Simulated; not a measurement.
System: AlN, space group P3m1 (No. 156) (cell built by us, not taken from a database).

Input file:
```
crystal:
  lattice:
    - [3.1207785642, 2.89e-08, 0.0]
    - [-1.5603893071, 2.7026735017, 0.0]
    - [0.0, 0.0, 20.2240194952]
  atoms:
    - { symbol: Al, position: [0.3333333333, 0.6666666667, 0.8275444643] }
    - { symbol: Al, position: [0.0, 0.0, 0.701990876] }
    - { symbol: Al, position: [0.6666666667, 0.3333333333, 0.3285468435] }
    - { symbol: Al, position: [0.6666666667, 0.3333333333, 0.5774934138] }
    - { symbol: Al, position: [0.0, 0.0, 0.4529987077] }
    - { symbol: Al, position: [0.3333333333, 0.6666666667, 0.0774958092] }
    - { symbol: Al, position: [0.0, 0.0, 0.2030496902] }
    - { symbol: Al, position: [0.6666666667, 0.3333333333, 0.953041322] }
    - { symbol: "N", position: [0.6666666667, 0.3333333333, 0.0472226165] }
    - { symbol: "N", position: [0.6666666667, 0.3333333333, 0.6716937644] }
    - { symbol: "N", position: [0.3333333333, 0.6666666667, 0.9222611225] }
    - { symbol: "N", position: [0.0, 0.0, 0.2977690183] }
    - { symbol: "N", position: [0.0, 0.0, 0.7967344068] }
    - { symbol: "N", position: [0.0, 0.0, 0.5471939247] }
    - { symbol: "N", position: [0.3333333333, 0.6666666667, 0.1722414139] }
    - { symbol: "N", position: [0.6666666667, 0.3333333333, 0.4227236063] }
basis:
  ecutwfc: 420
kpoints:
  mp_grid: { grid: [12, 12, 2] }
hamiltonian:
  xc: pbe
scf:
  occupations: { method: fixed }
output:
  forces: true
  stress: true
  eigenvalues: true
  polarization: {}
elastic:
  mode: relaxed_ion
  stencil: two_point
```

Run as:
```bash
dft run input.yaml --threads 4 --pin off --max-ram 8192MiB --backend cpu --events-out ev --progress --plain --runs-dir out
```

Calculation: proper piezoelectric stress tensor of an insulator from Berry phases at small strains, Voigt columns xx yy zz yz xz xy, Cartesian axes of the cell vectors; plane waves with PAW datasets, Γ-centred k mesh. Level: PBE, no spin polarisation.

- wave cutoff: 420 eV
- k mesh: 12×12×2
- occupations: fixed
- pressure: 0 GPa
- ions: relaxed
- strain amplitude: 0.002

Describe the result: the piezoelectric tensor e in Voigt notation.

The largest component is e33 = 0.942 C/m². Five components exceed 1 % of the largest: e15 = −0.284, e24 = −0.284, e31 = −0.410, e32 = −0.410, e33 = 0.942 C/m².

```tsv
	xx	yy	zz	yz	xz	xy
x	0.000	0.000	0.000	0.000	-0.284	0.000
y	0.000	0.000	0.000	-0.284	0.000	0.000
z	-0.410	-0.410	0.942	0.000	0.000	0.000
```

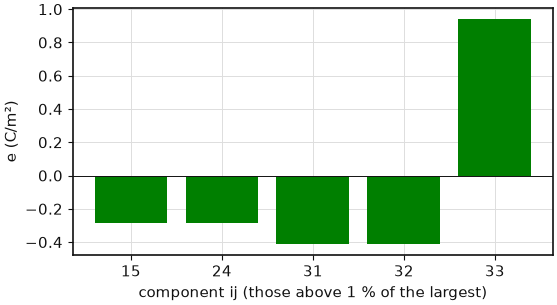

Cost: a run of the PBE elastic-constant calculation behind this (16 atoms in its input) needed 20 min of wall time on 4 threads of Arm Neoverse V1, with a peak memory of 1.3 GiB. The host was shared, so the time is rough. The program was a development build.
